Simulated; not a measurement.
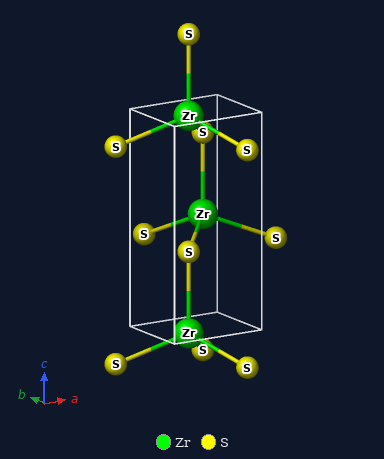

Shown here is a ball-and-stick view of the crystal, taken slightly off an axis. Atoms at the boundary of the simulation cell (the box) are drawn once for each face, edge or corner they touch. Some neighbours outside the box are added.

```yaml
crystal:
  lattice:
    - [1.93462, 3.35086, 0.00000]
    - [-1.93462, 3.35086, 0.00000]
    - [0.00000, 0.00000, 6.34401]
  atoms:
    - { symbol: Zr, position: [0.33333, 0.33333, 0.00000] }
    - { symbol: Zr, position: [0.66667, 0.66667, 0.50000] }
    - { symbol: S, position: [0.33333, 0.33333, 0.37500] }
    - { symbol: S, position: [0.66667, 0.66667, 0.87500] }
```

The numbers come from DFT, PAW plane waves, PBE, using plane-wave cutoff 420 eV, Brillouin-zone sampling on a 10×10×6 mesh, Fermi-Dirac smearing of 0.1 eV, no spin polarisation. The pressure of the cell is 18 GPa.

What charge does Bader's analysis assign to each element?

Answer. Zr +1.52 e; S -1.52 e.

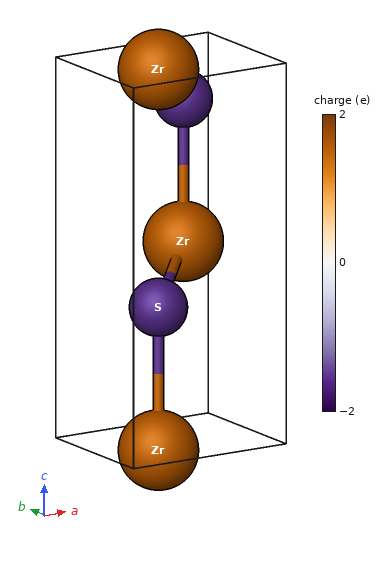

The atoms coloured by those charges.

The picture shows a generated cell, made by putting these elements into a known structure type (the compound may or may not exist in this form); the geometry isn't optimised. It went into a calculation with the program.

At this level of theory the cell isn't at rest (compressed, at 18 GPa and force components up to 0.8 eV/Å), so its distances can differ from those at equilibrium, the more so the softer the solid.

Timing: the run behind this (4 atoms in its input) took 42 s (wall time) on one thread (processor not recorded). The program was a development build.
